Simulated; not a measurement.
System: rocksalt LiF, space group Fm-3m, 2 atoms in the primitive cell, relaxed with r2SCAN; unstrained, cubic a = 3.990 Å. The cell is strained biaxially in the (111) plane; the length along [111] is relaxed again with r2SCAN. Points keep the names of the unstrained cell; those that the strain makes unlike carry their directions on the cubic axes x, y, z. Computed with an electronic-structure code: PBE, built-in PAW set, no spin polarisation, no spin-orbit coupling, 10×10×10 k mesh, 420 eV cutoff.

At 0 % the lowest conduction levels at the points plotted lie 9.35 eV (Γ), 10.95 eV (L [1−1−1]/[1−11]/[11−1]) and 10.95 eV (L [111]) above the valence top at Γ.

### How does each level move from −4 % to +3.62 %?

Γ falls by 1.17 eV, L [1−1−1]/[1−11]/[11−1] falls by 0.54 eV and L [111] falls by 1.14 eV. Unstrained, the L points are equivalent. At −4 % the lowest conduction level is 11.06 eV at L [1−1−1]/[1−11]/[11−1] and 11.46 eV at L [111] above the valence top, a splitting of 0.41 eV, which isn't proportional to the strain. The lowest is the one at Γ, over the whole range, so among these points the gap stays direct.

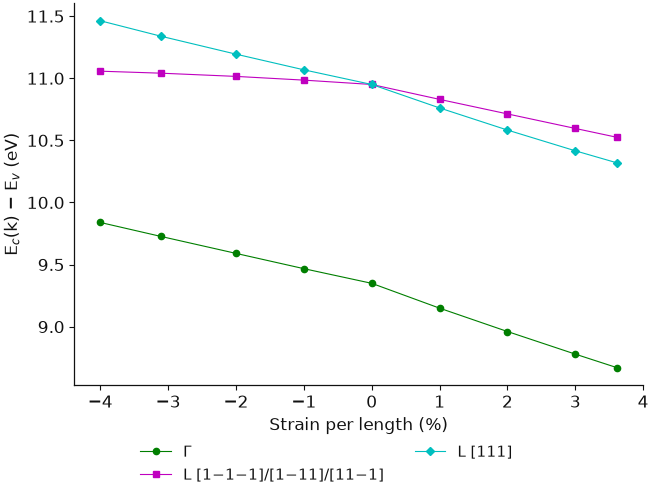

Lowest conduction level at each named k point, counted from the valence-band top at Γ.

```
 strain  Γ (eV)  L [1−1−1]/[1−11]/[11−1] (eV)  L [111] (eV)
   −4 %    9.84                         11.06         11.46
−3.11 %    9.73                         11.04         11.34
   −2 %    9.59                         11.02         11.19
   −1 %    9.47                         10.98         11.07
    0 %    9.35                         10.95         10.95
   +1 %    9.15                         10.83         10.76
   +2 %    8.96                         10.71         10.58
   +3 %    8.78                         10.60         10.42
+3.62 %    8.67                         10.52         10.32
```

The strain splits the threefold valence top at Γ, and levels count from its highest part. LDA, GGA and most meta-GGA functionals understate gaps.

Run times: 9 timed runs behind this (PBE single point; inputs of 2 atoms) needed 0.39 to 4 s of wall time each (median 0.71 s), on 2 to 4 threads of AMD EPYC 7R13 (Zen 3) or Arm Neoverse V1 (where recorded). Some hosts were shared, and the program was a development build.
